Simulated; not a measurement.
System: K₂Te, space group Fm-3m (No. 225) (cell built by us, not taken from a database).

Input of the run:
```
crystal:
  lattice:
    - [0.0, 4.0908734374, 4.0908734374]
    - [4.0908734374, 0.0, 4.0908734374]
    - [4.0908734374, 4.0908734374, 0.0]
  atoms:
    - { symbol: Te, position: [0.0, 0.0, 0.0] }
    - { symbol: K, position: [0.25, 0.25, 0.25] }
    - { symbol: K, position: [0.75, 0.75, 0.75] }
kpoints:
  mp_grid: { grid: [4, 4, 4] }
hamiltonian:
  xc: pbe
scf:
  occupations: { method: fixed }
dielectric: {}
```

Command:
```bash
dft run input.yaml --threads 2 --pin off --max-ram 2211MiB --backend cpu --events-out ev --progress --plain --runs-dir out
```

Calculation: Born effective charges by linear response at the zone centre, in units of the proton charge, Cartesian axes of the given cell; DFT, PBE, plane waves, PAW. Level: PBE, no spin polarisation.

- periodic directions: 3
- potentials: PAW
- wave cutoff: 420 eV
- k mesh: 4×4×4

Predict the mean Born effective charge of each atom. The cases: Te; K 1; K 2.

The largest in size is that of Te, −1.93 e, and the charges add up to 0.00 e. The charges are isotropic.

```tsv
atom	mean Born effective charge (e)
Te	-1.932
K 1	0.966
K 2	0.966
```

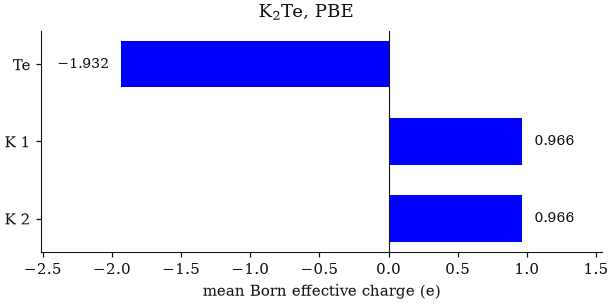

Time and hardware: the run behind this (3 atoms in its input) took 24 s on 2 threads of Arm Neoverse V1, with a peak memory of 0.54 GiB. The host was shared, so the time is rough. The program was a development build.
